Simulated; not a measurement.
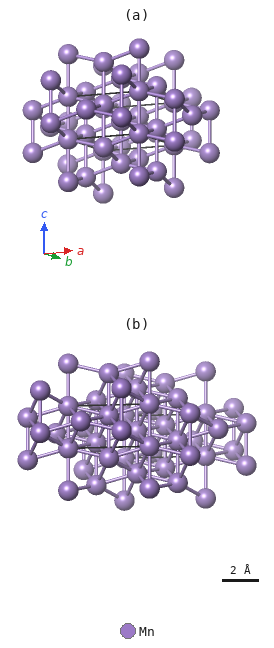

The structure of crystalline Mn (a generated structure, set up in I4_1/amd) before (top) and after (bottom) a relaxation, at one scale.

A ball-and-stick model of the conventional cell (2 times the calculation's cell), seen from a free direction. Lengths and directions refer to the drawn axes.

Phase: beta-Sn type.

Level of theory: DFT, r2SCAN, plane waves (500 eV) with PAW, scalar-relativistic.

Input
```yaml
crystal:
  lattice:
    - [-2.2438589898, 2.2438589898, 1.2251470084]
    - [2.2438589898, -2.2438589898, 1.2251470084]
    - [2.2438589898, 2.2438589898, -1.2251470084]
  atoms:
    - { symbol: Mn, position: [0.0, 0.0, 0.0], spin: 3.0 }
    - { symbol: Mn, position: [0.75, 0.25, 0.5], spin: 3.0 }
hamiltonian:
  xc: r2scan
  pseudopotentials:
    kind: paw
    paw:
      Mn: "pseudopotentials/Mn.paw"
basis:
  ecutwfc: 500
  fft_grid_basis: typed
kpoints:
  mp_grid: { grid: [14, 14, 10], shift: [0, 0, 0] }
magnetization:
  spin_polarized: true
scf:
  occupations: { method: fermi_dirac, width: 0.05 }
relax:
  max_steps: 60
  f_tol: 0.01
  cell: {}
```

Run as
```bash
dft run input.yaml --threads 1 --pin off --max-ram 3584MiB --backend cpu --events-out ev --progress --plain --runs-dir out
```

Summarise the run.

Answer. The run was cut off at its time limit before the program reported convergence, but its last step already meets the force threshold: the largest component is 0.00021 eV/Å against 0.01 eV/Å. The pressure is within 0.01 GPa of its target. No atom moves by more than 0.005 Å relative to the cell. Cell: a = b 4.488 → 4.678 Å (+4.2 %), c 2.450 → 2.435 Å (−0.6 %), γ 90.0° → 56.5°. Volume −9.9 %. Some distances before and after: Mn1–Mn1 3.402 → 2.528 Å, Mn1–Mn2 2.326 → 2.417 Å, Mn1–Mn1 (another image) 2.450 → 2.435 Å. New near contacts form: Mn1–Mn1 (3.40 → 2.53 Å), Mn2–Mn2 (3.40 → 2.53 Å). Bond angles that change, for instance: Mn2–Mn1–Mn2 94.0° → 125.5°, Mn2–Mn1–Mn2 94.0° → 63.1°. The space group (tolerance 0.01 Å) goes from I4_1/amd (No. 141) to Fddd (No. 70). The energy falls by 375 meV per atom in 14 geometry steps. The largest force component goes from 0.0018 to 0.00021 eV/Å. Pressure: 1.13 GPa at the start and 0.00 GPa at the end.

Timing: the r2SCAN relaxation behind this (2 atoms in its input) was stopped at its time limit after 30 min of wall time on one thread of Intel Xeon Platinum 8259CL (Skylake/Cascade Lake). The host was shared, so the time is rough. The program was a development build.
